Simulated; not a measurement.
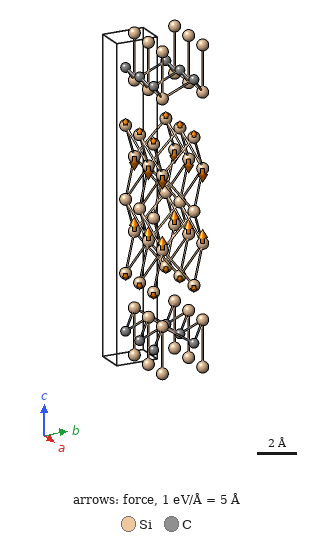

Starting geometry of solid Si$_{4}$C (a generated structure, set up in P-6m2) with the computed forces as orange arrows. A ball-and-stick model of the cell of the calculation, repeated 3 × 2 × 1 with one cell outlined, seen slightly off an axis.

Level of theory: DFT PBE, scalar-relativistic, plane waves, PAW.

Input file:
```yaml
crystal:
  lattice:
    - [2.9377321295, 0.0, 0.0]
    - [-1.4688660648, 2.5441506537, 0.0]
    - [0.0, 0.0, 17.0340704094]
  atoms:
    - { symbol: Si, position: [0.3333333333, 0.6666666667, 0.0] }
    - { symbol: Si, position: [0.3333333333, 0.6666666667, 0.146396348] }
    - { symbol: Si, position: [0.3333333333, 0.6666666667, 0.3836074131] }
    - { symbol: Si, position: [0.3333333333, 0.6666666667, 0.6163925869] }
    - { symbol: Si, position: [0.3333333333, 0.6666666667, 0.853603652] }
    - { symbol: Si, position: [0.6666666667, 0.3333333333, 0.2701013379] }
    - { symbol: Si, position: [0.6666666667, 0.3333333333, 0.5] }
    - { symbol: Si, position: [0.6666666667, 0.3333333333, 0.7298986621] }
    - { symbol: C, position: [0.6666666667, 0.3333333333, 0.0904986123] }
    - { symbol: C, position: [0.6666666667, 0.3333333333, 0.9095013877] }
basis:
  ecutwfc: 420
kpoints:
  mp_grid: { grid: [12, 12, 4] }
hamiltonian:
  xc: pbe
scf:
  occupations: { method: gaussian, width: 0.1 }
output:
  forces: true
  stress: true
  eigenvalues: true
  write_density: true
  write_potential: true
  elf: true
  volumetric_format: npy
relax:
  adjacent_minimum: "off"
  f_tol: 0.01
  max_steps: 80
  cell: { stress_tol: 0.05 }
```

Run as
```bash
dft run input.yaml --threads 1 --pin off --max-ram 2560MiB --backend cpu --events-out ev --progress --plain --runs-dir out
```

What follows when this structure is relaxed?

It isn't relaxed: the largest force vector, on Si atoms, is 0.15 eV/Å. The final displacements have little in common with the starting forces (cosine between the two patterns 0.07). The energy falls by 307 meV per atom in 23 accepted moves (26 points after the start). The largest force component goes from 0.15 to 0.00075 eV/Å. Pressure: 0.29 GPa at the start and 0.00 GPa at the end. The line search rejected the trial step at point 16 of the run, counted from 0. The SCF was repeated twice at an unchanged geometry on a basis and grid sized afresh for the cell, which shifted the energy by 3.1 meV per atom at most. The largest moves relative to the cell, 1.49 Å, are those of C9 and C10. C10 goes along −c. By element the largest moves are C 1.49 Å, Si 0.51 Å. Cell: a = b 2.938 → 3.195 Å (+8.7 %), c 17.034 → 16.113 Å (−5.4 %). Volume +11.9 %. Some distances before and after: Si1–C10 2.292 → 3.481 Å, Si6–C9 3.059 → 1.913 Å, Si2–Si6 2.705 → 3.113 Å, Si3–Si6 2.572 → 2.377 Å. New near contacts form: Si6–C9 (3.06 → 1.91 Å), Si8–C10 (3.06 → 1.91 Å). Among the angles between lasting bonds that change: Si1–Si5–C10 60.7° → 107.9°, Si6–Si3–Si7 98.2° → 81.6°, Si6–Si3–Si6 69.7° → 84.4°. The space group stays P-6m2 (No. 187). The run took 6.7 min on 1 thread of Intel(R) Xeon(R) Platinum 8488C (Sapphire Rapids), with other jobs on the host, peak memory 0.54 GiB.
